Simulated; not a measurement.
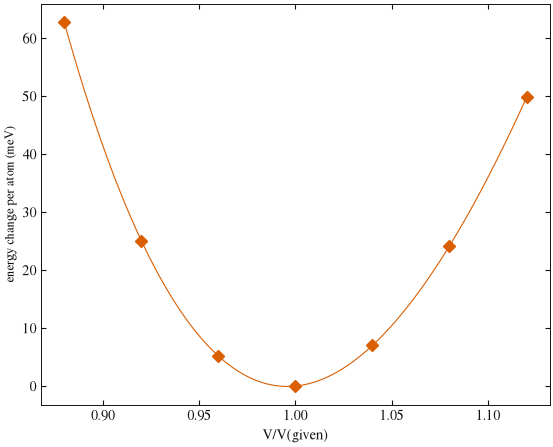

The picture above shows the energy change per atom against V/V(given).

How it was computed, with an electronic-structure code: plane-wave DFT, scalar-relativistic PAW made under PBE with cores redone for the functional, no dispersion; the given relaxed cell is scaled uniformly, energy at zero smearing counts from the unscaled cell, pressure at the given Fermi-Dirac smearing is positive in compression. Level: BLYP, no spin polarisation.

### For which of these solids was it computed?
A. Lu, Fm-3m (No. 225), 29.7 Å³/atom
B. Re, Fd-3m (No. 227), 23.5 Å³/atom
C. Cd, P6/mmm (No. 191), 28.5 Å³/atom

A, Lu: energy change per atom from 0.00 meV to 62.76 meV, V0 29.56 Å³/atom, B0 41.7 GPa. The others give: Cd, energy change per atom from 0.00 meV to 23.34 meV, V0 28.62 Å³/atom, B0 11.1 GPa; Re, energy change per atom from 0 meV to 209 meV, V0 23.43 Å³/atom, B0 161 GPa.

Cost: 21 timed runs behind this (BLYP equation of state) took 0.7 to 5.4 s of wall time each (median 1 s), on 2 threads of Intel Xeon 6975P-C (Granite Rapids) or Intel Xeon Platinum 8259CL (Skylake/Cascade Lake). The hosts were shared, and the program was a development build.
